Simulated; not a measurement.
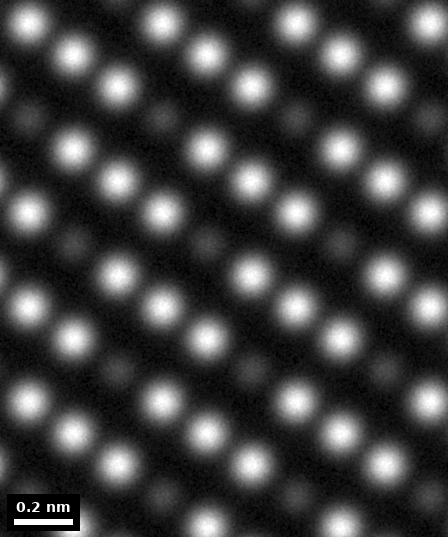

Dark-field STEM-like image of a crystal. The image is simulated as a sum over atoms of Z^1.7, blurred by a 0.91 Å probe (no channelling). The probe carries 15 % of its weight in a tail 2.5 times as wide. The display is stretched by a gamma of 0.65; percentages refer to the linear signal. Shot noise was added.

Give the net of the columns and its spacings.

Answer. The pattern repeats on a centred rectangular net of 5.3 × 7.5 Å.

Which plane group does this projection have?

Answer. c2mm: perpendicular mirror lines on a centred net, with further twofold points between them.

How many columns does the smallest repeating cell hold, and how many levels of brightness?

Answer. 4 columns in the primitive cell of 19.9 Å², with 2 levels of brightness (about 100, 15 % of the brightest, counted from the darkest point).

The crystal is CoBi₃ (Fm-3m, No. 225) seen along [110]. Structure used: coordinates from a relaxation with the program, DFT PBE, scalar-relativistic, plane waves, PAW; the starting structure was generated, so it need not be a known form of this composition.

Timing: the PBE cell relaxation behind this (4 atoms in its input) needed 3.4 min of wall time on one thread of Arm Neoverse V1, with a peak memory of 0.59 GiB. Command: `dft run input.yaml --threads 1 --pin off --max-ram 2560MiB --backend cpu --events-out ev --progress --plain --runs-dir out`. The host was shared, and the program was a development build.
